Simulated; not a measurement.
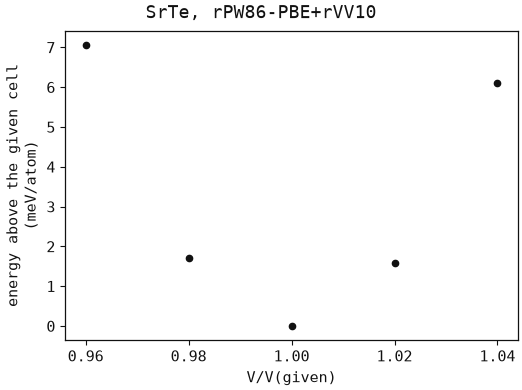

The picture above shows the energy above the given cell against V/V(given) for SrTe, space group Fm-3m (No. 225) (cell built by us, not taken from a database).

Cell as given: a = 4.745 Å, b = 4.745 Å, c = 4.745 Å, α = 60.00°, β = 60.00°, γ = 60.00°; 2 atoms.

Computed with an electronic-structure code: plane-wave density functional theory, PAW datasets, Gaussian smearing 0.05 eV: equation of state, the given zero-pressure cell scaled in volume with shape and atoms relaxed (as far as symmetry leaves them free). Level: rPW86-PBE with rVV10, no spin polarisation. The state reached is without moments.

exact exchange fraction 0; fraction rule fixed; exchange screening 0 1/Å; wave cutoff 420 eV; k mesh 6×6×6.

V(given) is 37.77 Å³/atom.

The numbers behind the figure:

```json
{"V/V(given)": "0.96", "energy above the given cell (meV/atom)": "7.06"}
{"V/V(given)": "0.98", "energy above the given cell (meV/atom)": "1.71"}
{"V/V(given)": "1.00", "energy above the given cell (meV/atom)": "0.00"}
{"V/V(given)": "1.02", "energy above the given cell (meV/atom)": "1.58"}
{"V/V(given)": "1.04", "energy above the given cell (meV/atom)": "6.11"}
```

Limits of the calculation: no spin-orbit coupling, which matters for these elements.

Time and hardware: 5 of the runs behind this (inputs of 2 atoms) took 0.87 to 1 s of wall time each (median 0.92 s), on 4 threads of Intel Xeon Platinum 8488C (Sapphire Rapids). Launch command: `dft run input.yaml --threads 4 --pin off --max-ram 8192MiB --backend cpu --events-out ev --progress --plain --runs-dir out`. The hosts were shared, and the program was a development build.
